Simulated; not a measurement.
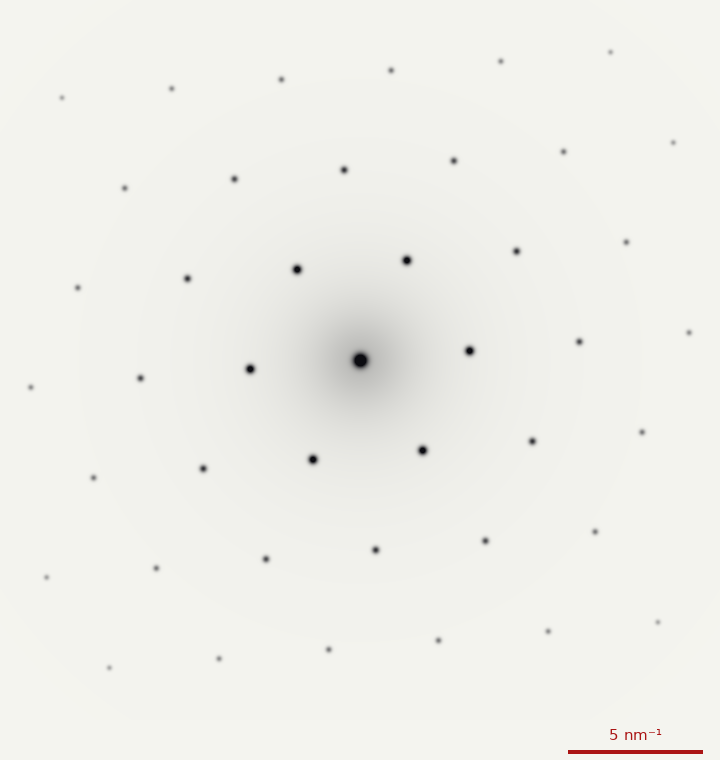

Computed electron diffraction pattern, 80 kV, single scattering only, B = 1 Å².

It belongs to Sc, space group Fd-3m (No. 227), a = 6.85 Å. Structure: the input geometry of an electronic-structure calculation (not necessarily at equilibrium); the starting structure was generated, so it need not be a known form of this composition.

### Which low-index zone axis gives this pattern?

The spots form a hexagonal net with both shortest vectors at d = 2.42 Å, 60.0° apart. They index as -2 2 0 and -2 0 2, so the zone axis is [111] (or an equivalent direction of <111>).

Cost: the run behind this (2 atoms in its input) took 3.4 s on 2 threads (processor not recorded). The program was a development build.
